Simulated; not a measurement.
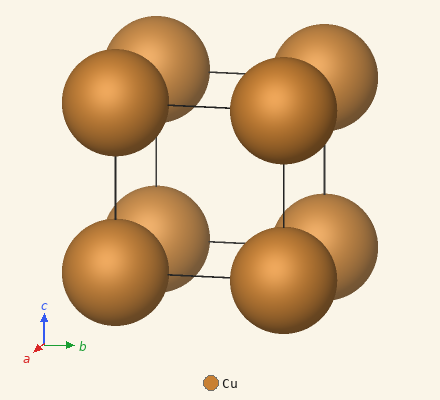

Cu (Pm-3m, No. 221): the end point of a relaxation with DFT, PBE, plane waves (420 eV) with PAW, scalar-relativistic; the starting structure was generated, so it need not be a known form of this composition.

```
Cu
1.0
     2.40675    0.00000    0.00000
     0.00000    2.40675    0.00000
     0.00000    0.00000    2.40675
Cu
1
Direct
  0.00000 0.00000 0.00000
```

**What will a dark-field STEM-like image along [210] show? The image is simulated as a sum over atoms of Z^1.7, blurred by a 0.68 Å probe (no channelling). The display is stretched by a gamma of 0.65; percentages refer to the linear signal. Shot noise and a slight drift were added.**

The columns repeat on a rectangular net of 1.08 × 2.41 Å (plane group p2mm). All columns are alike (Cu). The shortest distance between visible columns is 1.08 Å in projection. Along the beam the structure repeats every 5.38 Å (by the cell; the image doesn't show it).

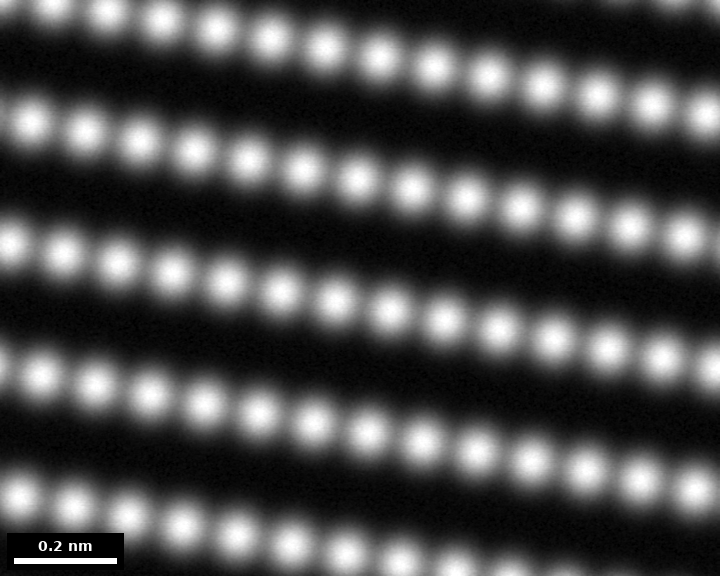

The simulated image.

The PBE relaxation behind this needed 9.4 s (wall time) on one thread (processor not recorded). The program was a development build.
